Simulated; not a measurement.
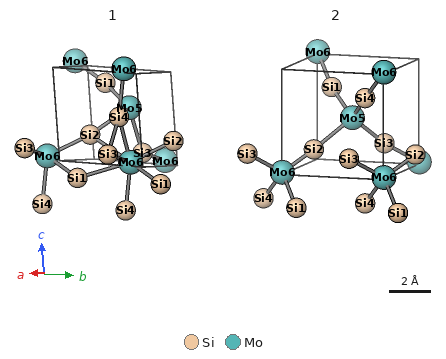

Two geometries of crystalline Si2Mo (built on the Cu2O-224 type type), drawn at one scale. One is the start of a relaxation, the other its converged end. A ball-and-stick model of the cell of the calculation, seen slightly off an axis.

Method: DFT, PBEsol, plane waves, PAW. Settings: plane-wave cutoff 420 eV; k-point mesh 4 × 4 × 4; occupations fermi dirac; smearing width 0.05 eV; no spin polarisation; cell and atoms relaxed; force threshold 0.01 eV/Å; at most 120 steps.

**Which one is relaxed?**

Structure 1 is the relaxed one. Case: shaken. The atom that moves furthest relative to the cell is Si4 (1.17 Å roughly along [1 0 −1]). By element the largest moves are Si 1.17 Å, Mo 0.91 Å. The volume changes by −34.0 %, with a 5.256 → 4.857 Å (−7.6 %), b 5.389 → 4.379 Å (−18.7 %), c 5.324 → 4.857 Å (−8.8 %), α 89.7° → 93.1°, β 89.9° → 74.9°, γ 90.1° → 93.1°. Some distances before and after: Si1–Mo6 4.635 → 2.767 Å, Si3–Mo5 4.292 → 2.470 Å, Si3–Mo6 4.210 → 2.445 Å, Si2–Mo6 4.399 → 2.767 Å. New near contacts form, among them: Si1–Mo5 (4.25 → 3.13 Å), Si1–Mo6 (4.63 → 2.77 Å), Si2–Mo6 (4.40 → 2.77 Å), Si3–Mo5 (4.29 → 2.47 Å). Bond angles that change, for instance: Mo5–Si4–Mo6 163.1° → 86.5°, Mo5–Si3–Mo6 170.7° → 124.8°, Si1–Mo6–Si2 109.6° → 68.3°. The space group (tolerance 0.01 Å) goes from P1 (No. 1) to Cm (No. 8). After 20 accepted moves (22 points after the start) the energy has fallen by 9.843 eV per cell of the calculation. The largest force component goes from 5.8 to 0.0018 eV/Å. The pressure goes from 3.10 to −0.03 GPa. The line search rejected the trial step at point 16 of the run, counted from 0. At 1 point the geometry stayed and the basis and grid were re-selected for the new cell (energy shift of 2.0 meV per cell of the calculation at most each time).

The PBEsol relaxation behind this (6 atoms in its input) took 2.6 min of wall time on 2 threads of Arm Neoverse V1, with a peak memory of 0.43 GiB. Command: `dft run input.yaml --threads 2 --pin off --max-ram 2211MiB --backend cpu --events-out ev --progress --plain --runs-dir out`. The host was shared, so the time is rough. The program was a development build.
